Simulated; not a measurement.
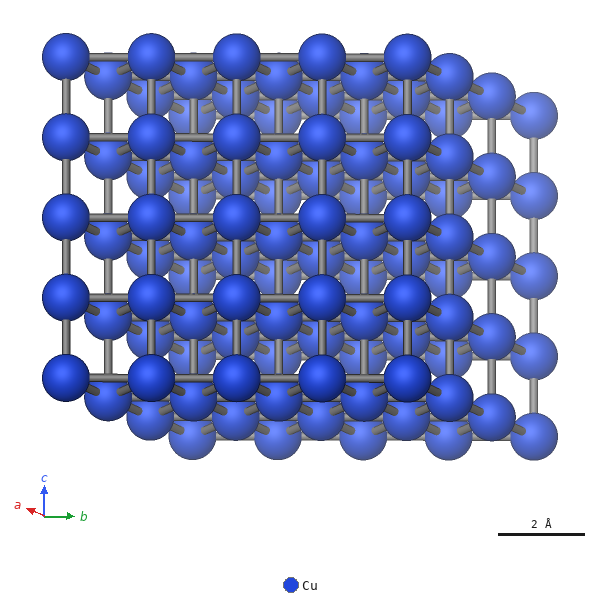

Figure 1. The starting structure (ball-and-stick view of the cell of the calculation, repeated 3 × 4 × 4, seen at an oblique angle). Near neighbours in the crystal (not all of them lie inside the picture): Cu has 8 Cu at 1.95 to 2.00 Å.

**Cu (charge +0.5): geometry relaxation**

The run: geometry relaxation of Cu (P6/mmm, 1 atom in the cell, total charge +0.5). Method and program: DFT, PBE, plane waves, PAW, no spin polarisation.

Some settings of this run were made unusual or wrong on purpose.

Input file
```yaml
crystal:
  lattice:
    - [2.0021658943, 0.0, 0.0]
    - [-1.0010829472, 1.7339265271, 0.0]
    - [0.0, 0.0, 1.9488610407]
  atoms:
    - { symbol: Cu, position: [0.0, 0.0, 0.0] }
kpoints:
  mp_grid: { grid: [17, 17, 16] }
scf:
  occupations: { method: fermi_dirac, width: 0.05 }
  max_iter: 50
hamiltonian:
  xc: pbe
  pseudopotentials: { kind: paw }
output:
  forces: true
  stress: true
relax:
  f_tol: 0.005
  max_steps: 30
  cell: { stress_tol: 0.49, fix: [volume] }
total_charge: 0.5
```

Run on 1 thread of Arm Neoverse V1, 24 GiB of memory available, shared host.

Launch command:
```bash
dft run input.yaml --threads 1 --pin off --max-ram 2048MiB --backend cpu --events-out ev --progress --plain --runs-dir out
```

The program's output
```
The last accepted step is kept in [file] (removed where the run ends without a failure and the disk answers)
Engine: dft, aarch64-unknown-linux-gnu
Pseudopotentials: kind: paw
Pseudopotential: Cu, paw, valence charge 19, recommended cutoff 420 eV (normal), Cu.paw
Functional definition: PBE
  parameter kappa = 0.804
  parameter beta = 0.06672455060314922
  exchange = pbe_x(kappa = kappa, mu = beta*pi^2/3)
  correlation = pbe_c(beta = beta)
Crystal: 1 atoms, lattice volume = 6.766 Å³
Basis set: ecut = 420 eV, 145 PW (Γ), exchange–correlation on 30×30×30 points (8 copies of the dense FFT grid, shifted against one another)
Bands: 14, of which v1, the nominal top of the filled ones, is band 9 counted from 1 (8 counted from 0)
Symmetry: 24 space group operations
Space group: P6/mmm (ITA 191), of the structure as read, at distance tolerance 1.9e-5 Å
k-points: 297 of 4624
Non-local potential: Cu, projectors of the file, l = 0: 3, l = 1: 2, l = 2: 3, l = 3: 1
PAW form: soft (Blöchl's): semilocal exchange-correlation on the pseudo side does not see the compensation charge
PAW one-centre angular grid: Cu, 590 points (default); XC on 64 Gauss nodes
Initial density: superposition of atomic densities (neutral atoms scaled as one to the charged cell's electrons: chi_scale 0, normalization atom), corrected by the library's trained network
Initial wavefunctions: pseudopotential atomic-orbital guess
Functional: x = pbe(κ = 0.804, μ = 0.2195149727645171), c = pbe(β = 0.06672455060314922)
SCF iter   1: F=—  HF=-6638.654926 eV  |F-HF|=—  |Δ(HF+E_count)|=         —  Δρ=4.43e-1  dr2=6.60e0  ethr=1.77e-3  ⟨swp⟩=5.5  Hψ=23397  notcnv=0
preconditioner: auto → none  [metal: Δε(μ)=0.028 eV  Ē_g=27.826 eV  σ=0.050 eV  W_gap=0.14  n_scr=2 (ndim 8)  ℏωp=46.3 eV  f_vac=0.000  D(μ)=0.11/eV (n_scr^D=0)  sad-step TF]
SCF iter   2: F=—  HF=-6636.970608 eV  |F-HF|=—  |Δ(HF+E_count)|=    1.68e0  Δρ=4.68e-2  dr2=4.29e-2  ethr=1.77e-3  ⟨swp⟩=3.2  Hψ=11811  notcnv=0  defer=183
SCF iter   3: F=—  HF=-6636.719474 eV  |F-HF|=—  |Δ(HF+E_count)|=   2.51e-1  Δρ=2.47e-2  dr2=2.86e-2  ethr=2.32e-4  ⟨swp⟩=3.2  Hψ=12426  notcnv=0  defer=163
SCF iter   4: F=—  HF=-6636.824034 eV  |F-HF|=—  |Δ(HF+E_count)|=   1.05e-1  Δρ=3.43e-2  dr2=3.50e-2  ethr=1.55e-4  ⟨swp⟩=3.0  Hψ=9428  notcnv=0  defer=163
SCF iter   5: F=—  HF=-6636.870122 eV  |F-HF|=—  |Δ(HF+E_count)|=   4.61e-2  Δρ=9.77e-3  dr2=2.20e-3  ethr=1.55e-4  ⟨swp⟩=2.2  Hψ=8248  notcnv=0  defer=159
SCF iter   6: F=—  HF=-6636.879583 eV  |F-HF|=—  |Δ(HF+E_count)|=   9.46e-3  Δρ=1.92e-3  dr2=1.33e-4  ethr=1.19e-5  ⟨swp⟩=2.0  Hψ=7956  notcnv=0  defer=159
SCF iter   7: F=—  HF=-6636.880061 eV  |F-HF|=—  |Δ(HF+E_count)|=   4.78e-4  Δρ=3.46e-4  dr2=2.71e-6  ethr=7.18e-7  ⟨swp⟩=2.1  Hψ=6836  notcnv=0  defer=159
SCF iter   8: F=—  HF=-6636.880092 eV  |F-HF|=—  |Δ(HF+E_count)|=   3.16e-5  Δρ=4.10e-5  dr2=4.82e-8  ethr=5.41e-10  ⟨swp⟩=3.9  Hψ=19611  notcnv=0
SCF iter   9: F=-6636.880093 eV  HF=-6636.880093 eV  |F-HF|=3.86e-10  |Δ(HF+E_count)|=   3.15e-7  Δρ=3.00e-6  dr2=2.98e-10  ethr=2.60e-10  ⟨swp⟩=4.6  Hψ=14606  notcnv=0
SCF 1 converged in 9 iterations: F = -6636.880093 eV  dr2 = 2.98e-10
  greatest PAW one-centre occupation: 1.000 electrons in one spin orbital (limit 2), on the Cu atom at site 0 (counted from 0), in its partial waves of l = 0
relax step   1: F+E_penalty+E_count = -6636.88009261 eV  Δ(F+E_penalty+E_count) = +0.000e0 eV  max|allowed force component| = 0.000e0 eV/Å  Δτ_max = 0.0000 Å  P = +406.605 GPa  Ω = 6.766 Å³  fix = [volume]  reactions: volume +406.605 GPa  (9 SCF iters, dr2 threshold 1.00e-7 eV, accepted)
Initial density: handed on by an earlier stage of this run
Initial wavefunctions: those handed on with the density
iter 1 solved again at ethr=9.69e-7 eV; its pass at ethr=3.10e-3 eV (dr2=1.79e-4 eV) is discarded
SCF iter   1: F=—  HF=-6636.897792 eV  |F-HF|=—  |Δ(HF+E_count)|=         —  Δρ=1.94e-3  dr2=1.66e-4  ethr=9.69e-7  ⟨swp⟩=2.5  Hψ=31090  notcnv=0
preconditioner: auto → none  [metal: Δε(μ)=0.020 eV  Ē_g=25.340 eV  σ=0.050 eV  W_gap=0.10  n_scr=0 (ndim 8)  ℏωp=46.3 eV  f_vac=0.000  D(μ)=0.57/eV (n_scr^D=8)]
SCF iter   2: F=—  HF=-6636.897735 eV  |F-HF|=—  |Δ(HF+E_count)|=   5.61e-5  Δρ=1.44e-3  dr2=6.45e-5  ethr=8.95e-7  ⟨swp⟩=2.3  Hψ=6104  notcnv=0
SCF iter   3: F=—  HF=-6636.897730 eV  |F-HF|=—  |Δ(HF+E_count)|=   4.99e-6  Δρ=1.26e-3  dr2=5.59e-5  ethr=3.49e-7  ⟨swp⟩=2.0  Hψ=6435  notcnv=0
SCF iter   4: F=—  HF=-6636.897714 eV  |F-HF|=—  |Δ(HF+E_count)|=   1.63e-5  Δρ=9.27e-5  dr2=1.05e-7  ethr=3.02e-7  ⟨swp⟩=2.3  Hψ=5553  notcnv=0
SCF iter   5: F=-6636.897714 eV  HF=-6636.897714 eV  |F-HF|=1.30e-9  |Δ(HF+E_count)|=   1.59e-7  Δρ=1.08e-5  dr2=2.47e-9  ethr=5.41e-10  ⟨swp⟩=4.4  Hψ=13939  notcnv=0
SCF 2 converged in 5 iterations: F = -6636.897714 eV  dr2 = 2.47e-9
relax step   2: F+E_penalty+E_count = -6636.89771439 eV  Δ(F+E_penalty+E_count) = -1.762e-2 eV  max|allowed force component| = 0.000e0 eV/Å  Δτ_max = 0.0000 Å  P = +404.966 GPa  Ω = 6.766 Å³  energy of the carried Pulay correction = -1.183e-5 eV  fix = [volume]  reactions: volume +404.966 GPa  (5 SCF iters, dr2 threshold 1.00e-7 eV, accepted)
iter 1 solved again at ethr=1.63e-9 eV; its pass at ethr=3.10e-3 eV (dr2=3.01e-7 eV) is discarded
SCF iter   1: F=—  HF=-6636.897770 eV  |F-HF|=—  |Δ(HF+E_count)|=         —  Δρ=9.20e-5  dr2=3.79e-7  ethr=1.63e-9  ⟨swp⟩=3.0  Hψ=30313  notcnv=0
preconditioner: auto → none  [metal: Δε(μ)=0.020 eV  Ē_g=25.345 eV  σ=0.050 eV  W_gap=0.10  n_scr=0 (ndim 8)  ℏωp=46.3 eV  f_vac=0.000  D(μ)=0.58/eV (n_scr^D=8)]
SCF iter   2: F=—  HF=-6636.897774 eV  |F-HF|=—  |Δ(HF+E_count)|=   4.32e-6  Δρ=6.11e-5  dr2=1.15e-7  ethr=1.63e-9  ⟨swp⟩=2.2  Hψ=5724  notcnv=0
SCF iter   3: F=—  HF=-6636.897774 eV  |F-HF|=—  |Δ(HF+E_count)|=   3.79e-8  Δρ=8.21e-5  dr2=2.28e-7  ethr=5.41e-10  ⟨swp⟩=4.6  Hψ=14297  notcnv=0
SCF iter   4: F=-6636.897774 eV  HF=-6636.897774 eV  |F-HF|=5.18e-10  |Δ(HF+E_count)|=   7.26e-8  Δρ=7.29e-6  dr2=8.06e-10  ethr=5.41e-10  ⟨swp⟩=2.9  Hψ=15583  notcnv=0
SCF 3 converged in 4 iterations: F = -6636.897774 eV  dr2 = 8.06e-10
relax step   3: F+E_penalty+E_count = -6636.89777436 eV  Δ(F+E_penalty+E_count) = -5.997e-5 eV  max|allowed force component| = 0.000e0 eV/Å  Δτ_max = 0.0000 Å  P = +404.906 GPa  Ω = 6.766 Å³  energy of the carried Pulay correction = -1.257e-5 eV  fix = [volume]  reactions: volume +404.906 GPa  (4 SCF iters, dr2 threshold 1.00e-7 eV, accepted)
Initial wavefunctions: pseudopotential atomic-orbital guess (no wavefunctions were taken with the density)
iter 1 solved again at ethr=5.68e-8 eV; its pass at ethr=3.10e-3 eV (dr2=1.05e-5 eV) is discarded
SCF iter   1: F=—  HF=-6636.897802 eV  |F-HF|=—  |Δ(HF+E_count)|=         —  Δρ=3.43e-5  dr2=1.36e-8  ethr=5.68e-8  ⟨swp⟩=3.2  Hψ=34285  notcnv=0
SCF iter   2: F=—  HF=-6636.897808 eV  |F-HF|=—  |Δ(HF+E_count)|=   5.45e-6  Δρ=3.36e-5  dr2=2.89e-8  ethr=7.37e-11  ⟨swp⟩=2.3  Hψ=7096  notcnv=0
SCF iter   3: F=—  HF=-6636.897808 eV  |F-HF|=—  |Δ(HF+E_count)|=   5.95e-9  Δρ=2.20e-5  dr2=1.53e-8  ethr=7.37e-11  ⟨swp⟩=2.0  Hψ=6508  notcnv=0
SCF iter   4: F=-6636.897808 eV  HF=-6636.897808 eV  |F-HF|=1.82e-11  |Δ(HF+E_count)|=   6.33e-9  Δρ=1.48e-6  dr2=3.76e-11  ethr=5.19e-12  ⟨swp⟩=3.8  Hψ=17646  notcnv=0
SCF 4 converged in 4 iterations: F = -6636.897808 eV  dr2 = 3.76e-11
relax step   4: F+E_penalty+E_count = -6636.89780783 eV  Δ(F+E_penalty+E_count) = -3.347e-5 eV  max|allowed force component| = 0.000e0 eV/Å  Δτ_max = 0.0000 Å  P = +404.929 GPa  Ω = 6.766 Å³  fix = [volume]  reactions: volume +404.929 GPa  stress off target by 8.41e-3 GPa on what of the cell is left free  SCF on the basis re-selected at this cell (its energy is not comparable with the rows above)  (4 SCF iters)
```

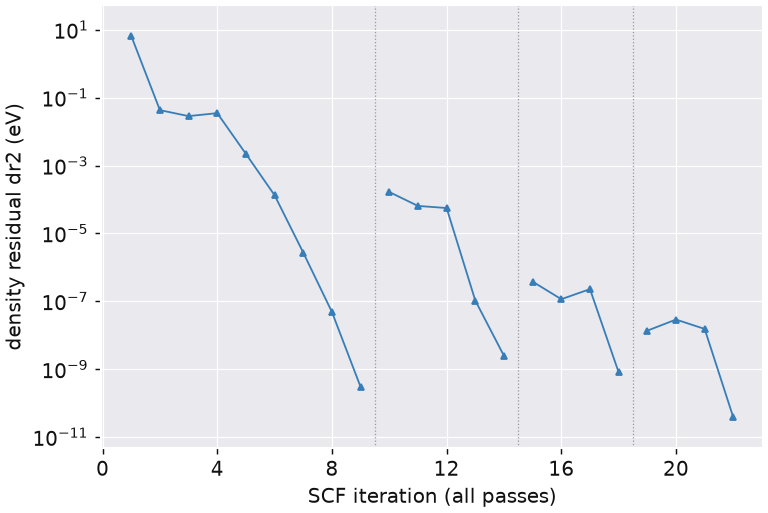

Figure 2. Convergence of the self-consistent field: density residual dr2 against the SCF iteration. The dotted lines part the SCF passes of the relaxation: geometry steps, rejected trials and re-solves on a re-selected basis. The passes take 9, 5, 4 and 4 iterations.

```
basis re-selected at this cell: Δ(F+E_penalty+E_count) = -3.347e-5 eV, ΔP = +0.023 GPa vs the last step (what re-selecting the basis moved, of the pressure what is left beyond the Pulay correction that the steps carried, after the strain that the cell walked since its last selection, with what the two solves' SCF thresholds leave and, on support functions, any second-order correction that the steps lacked; it is no measure of the basis error at this ecutwfc). This SCF's stress stands 8.41e-3 GPa from its target on what of the cell is left free (relax.cell.stress_tol is 4.90e-1 GPa) and its largest allowed force component is 0.00e0 eV/Å (relax.f_tol is 5.00e-3 eV/Å): within both
SCF converged after 4 iterations
Free energy (F): -6636.897808 eV
Harris-Foulkes:  -6636.897808 eV  (|F-HF|=1.82e-11)
Internal energy: -6636.893140 eV  (E = F + TS)
E sigma→0 (E₀):  -6636.895474 eV
Entropy (-TS):   -0.004667 eV (-4.667 meV/atom)
Fermi energy:    31.045981 eV
--- Per-component energies (eV) ---
  E_band       = -119.310157
  E_kinetic    = 302.945474
  E_local      = -3040.121139  (includes V_loc(G=0)·N_el)
  E_nonlocal   = 379.395237
  E_hartree    = 1393.574367
  E_xc         = -90.144449
  E_vxc        = -116.602212  (∫ρ·V_xc dr)
  E_paw        = -1652.083065  (= ΣΔE_a)
  E_vpaw       = -432.076792  (= ΣTr[D̂ρ^β])
  E_aug_tail   = 0.000320  (compensation charges beyond the density's cutoff)
  E_ewald      = -3930.459885
  E_smearing   = -0.004667  (= −TS)
  E_closure    = 0.000000  (closes the sum)
  E_deformation_potential = 19.800426  (in the stress; not in F)
  Σ components = -6636.897808   (vs F -6636.897808, Δ=0.00e0)
--- Forces (eV/Å), atoms counted from 1 ---
  atom   1  Cu    -0.00000000     0.00000000     0.00000000
  max |Σ_I F_I| component: 2.14e-31 eV/Å
--- Stress (GPa, compression-positive) ---
      404.925008      -0.000000      -0.000000
       -0.000000     404.925008      -0.000000
       -0.000000      -0.000000     404.937623
  P = ⅓ Tr σ = 404.9292 GPa (4049.292 kbar)
--- Relaxed structure (3 steps of the walk, 3 accepted, 1 SCFs on fresh bases) ---
  F+E_penalty+E_count = -6636.89780783 eV   max|allowed force component| = 0.000e0 eV/Å   (the final SCF, on the basis selected at the relaxed cell)
  cell:  # Å, volume = 6.7657 Å³
    - [2.017206998970327, 2.908439966640019e-11, 0.0]
    - [-1.0086034995103514, 1.7469525057855313, 0.0]
    - [0.0, 0.0, 1.9199064137967188]
  atoms:
    - { symbol: Cu, position: [0.0, 0.0, 0.0] }
```

Trajectory as extended XYZ (Å, eV, eV/Å), 4 frames, from step=1 to step=4
```
1
Lattice="2.0022 0.0000 0.0000 -1.0011 1.7339 0.0000 0.0000 0.0000 1.9489" Properties=species:S:1:pos:R:3:forces:R:3 step=1 energy=-6636.88009 pressure_GPa=406.60
Cu    0.0000    0.0000    0.0000    0.0000   0.0000   0.0000
1
Lattice="2.0163 0.0000 0.0000 -1.0082 1.7462 0.0000 0.0000 0.0000 1.9216" Properties=species:S:1:pos:R:3:forces:R:3 step=2 energy=-6636.89771 pressure_GPa=404.97
Cu    0.0000    0.0000    0.0000    0.0000   0.0000   0.0000
1
Lattice="2.0172 0.0000 0.0000 -1.0086 1.7470 0.0000 0.0000 0.0000 1.9199" Properties=species:S:1:pos:R:3:forces:R:3 step=3 energy=-6636.89777 pressure_GPa=404.91
Cu    0.0000    0.0000    0.0000    0.0000   0.0000   0.0000
1
Lattice="2.0172 0.0000 0.0000 -1.0086 1.7470 0.0000 0.0000 0.0000 1.9199" Properties=species:S:1:pos:R:3:forces:R:3 step=4 energy=-6636.89781 pressure_GPa=404.93
Cu    0.0000    0.0000    0.0000    0.0000   0.0000   0.0000
```

What the run reported

- outcome: converged
- space group (tolerance 0.01 Å): P6/mmm (191)
- electrons treated: 18.500
- free energy: −6636.8978 eV
- Fermi energy: 31.046 eV
- pressure: 404.93 GPa
- final volume: 6.77 Å³
- largest force (length of the vector) at the end: under 0.001 eV/Å
- final cell: a = 2.017 Å, b = 2.017 Å, c = 1.920 Å, α = 90.00°, β = 90.00°, γ = 120.00°
- wall time: 9.3 s
- peak memory: 0.3 GiB

Diagnosis

A setting was made wrong on purpose: a charge that the system can't hold (`total_charge`). So large a charge makes the cell unphysical, and its energy depends on the uniform background. The program still converged; that alone doesn't make its numbers results for the intended system.
